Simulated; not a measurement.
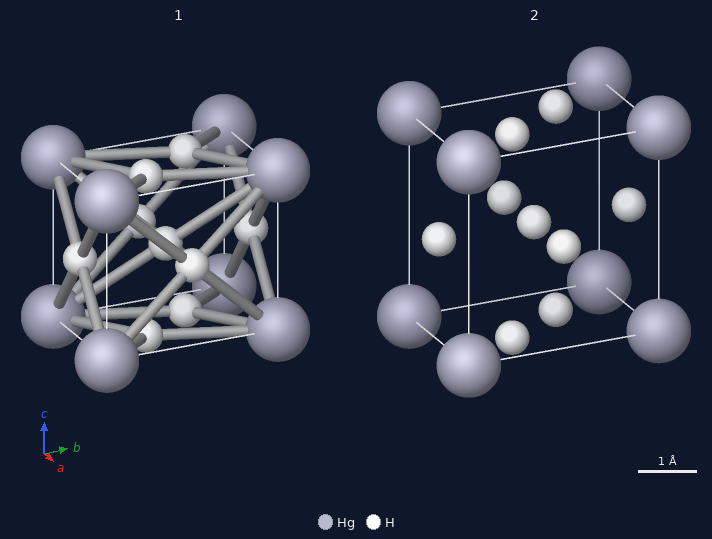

Two geometries of crystalline HgH5 (a generated structure, set up in P6/mmm) (coarse preliminary run), drawn at one scale. One is the start of a relaxation, the other its converged end. A ball-and-stick model of the cell of the calculation, seen slightly off an axis.

These are results of an electronic-structure code, DFT PBE, scalar-relativistic, plane waves, PAW, not measurements. Set-up: plane-wave cutoff 420 eV; k-point mesh 6 × 6 × 6; occupations gaussian; smearing width 0.1 eV; no spin polarisation; cell and atoms relaxed; force threshold 0.04 eV/Å; at most 70 steps.

Which geometry has the lower energy?

Answer. Structure 1 is the relaxed one. The atoms keep their places relative to the cell (all moves are under 0.005 Å). The volume changes by −36.6 %, with a = b 4.540 → 4.086 Å (−10.0 %), c 3.606 → 2.824 Å (−21.7 %). Near-neighbour distances that change, for instance: H–Hg 2.899 → 2.483 Å, H–Hg 2.621 → 2.359 Å. The space group stays P6/mmm (No. 191). After 5 accepted moves (7 points after the start) the energy has fallen by 1.529 eV per cell of the calculation. All forces vanish by symmetry, so only the cell relaxes. Pressure: −12.68 GPa at the start and −0.25 GPa at the end. The line search rejected the trial step at point 5 of the run, counted from 0. At 1 point the geometry stayed and the basis and grid were re-selected for the new cell (energy shift of 8.7 meV per cell of the calculation at most each time). The run took 17 s on 1 thread of Arm Neoverse V1 (shared host), peak memory 0.32 GiB.
